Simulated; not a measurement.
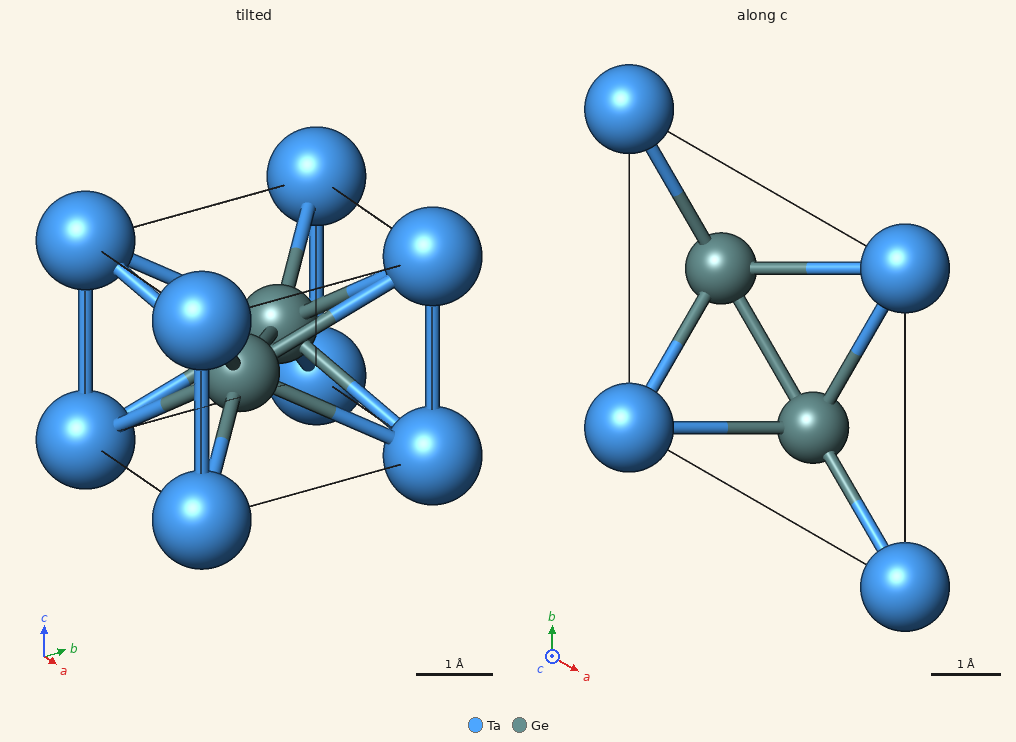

Drawn in the ball-and-stick manner and seen slightly off an axis and along the c axis. The conventional unit cell is outlined; an atom on or near a face, edge or corner is repeated at each equivalent position. Cell: a = 4.68 Å, b = 4.68 Å, c = 2.72 Å, α = 90.00°, β = 90.00°, γ = 120.00°.

The initial geometry was a structure type filled with these elements by a generator (whether the compound takes this form wasn't checked). Earlier steps of the study may have refined or changed the cell and positions. The program was used for an electronic-structure calculation on it.

Question: What is this?

Answer: Formula: TaGe$_{2}$. Its lattice is primitive hexagonal, its space group P6/mmm (No. 191). In terms of structure types, this is AlB₂ type. The cell has 3 atoms, namely 1 Ta, 2 Ge. Around each Ta lie twelve Ge and two Ta (about 3.0 Å to Ge, 2.7 Å to Ta). The Ge atoms are each bonded to six Ta and five Ge (about 3.0 Å to Ta, 2.7 Å to Ge). The bonds build a three-dimensional framework.

The numbers come from DFT PBE, scalar-relativistic, plane waves, PAW, using cutoff 420 eV, k-mesh 12×12×16, Gaussian smearing of 0.1 eV, no spin polarisation.

Question: Does it come out as a metal, or with a gap?

Answer: No gap: in this calculation bands cross the Fermi level.

Question: List the Bader charges.

Answer: Ta +0.71 e; Ge -0.35 e.

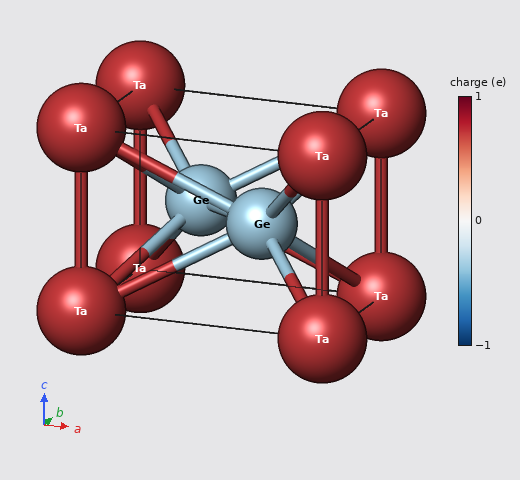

The atoms coloured by those charges. The run's cell of 3 atoms is drawn.

Question: Is the structure in equilibrium?

Answer: Yes. All forces vanish to within 0.01 eV/Å. The pressure is 0.0 GPa, close to zero.

The PBE single point behind this (3 atoms in its input) took 26 s of wall time on one thread of AMD EPYC 9R45 (Zen 5), with a peak memory of 0.7 GiB. Launch command: `dft run input.yaml --threads 1 --pin off --max-ram 2560MiB --backend cpu --events-out ev --progress --plain --runs-dir out`. The host was shared with other jobs. The program was a development build.
